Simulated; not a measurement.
Co (Fd-3m, No. 227): coordinates from a relaxation with the program, DFT, RPBE, plane waves (420 eV) with PAW, scalar-relativistic; the starting structure was generated, so it need not be a known form of this composition.

```cif
data_structure
_symmetry_space_group_name_H-M 'P 1'
_symmetry_Int_Tables_number 1
_cell_length_a 4.9727
_cell_length_b 4.9727
_cell_length_c 4.9727
_cell_angle_alpha 90.000
_cell_angle_beta 90.000
_cell_angle_gamma 90.000
_cell_volume 122.97
loop_
_atom_site_label
_atom_site_type_symbol
_atom_site_fract_x
_atom_site_fract_y
_atom_site_fract_z
_atom_site_occupancy
Co1 Co 0.75000 0.75000 0.75000 1
Co2 Co 0.00000 0.50000 0.00000 1
Co3 Co 0.75000 0.25000 0.25000 1
Co4 Co 0.00000 0.00000 0.50000 1
Co5 Co 0.25000 0.75000 0.25000 1
Co6 Co 0.50000 0.50000 0.50000 1
Co7 Co 0.25000 0.25000 0.75000 1
Co8 Co 0.50000 0.00000 0.00000 1
```

What will a map of the projected electrostatic potential along [110] show? Computed as the sum of neutral-atom potentials (tabulated electron scattering factors, B = 0.8 Å²) projected along the beam and smoothed by 0.25 Å; brighter is more positive. The display is stretched by a gamma of 0.7; percentages refer to the linear signal.

The columns repeat on a centred rectangular net of 3.52 × 4.97 Å (plane group c2mm). All columns are alike (Co). The shortest distance between visible columns is 1.24 Å in projection. Along the beam the structure repeats every 3.52 Å (by the cell; the image doesn't show it).

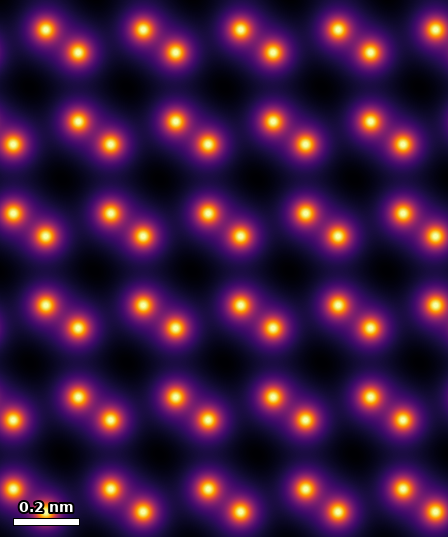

The simulated image.

What mean inner potential do neutral atoms give for this crystal?

About 21 V (the sum of the forward scattering factors over the cell volume; bonding usually lowers the true value).

The RPBE relaxation behind this (2 atoms in its input) needed 4 s of wall time on 2 threads (processor not recorded). The program was a development build.
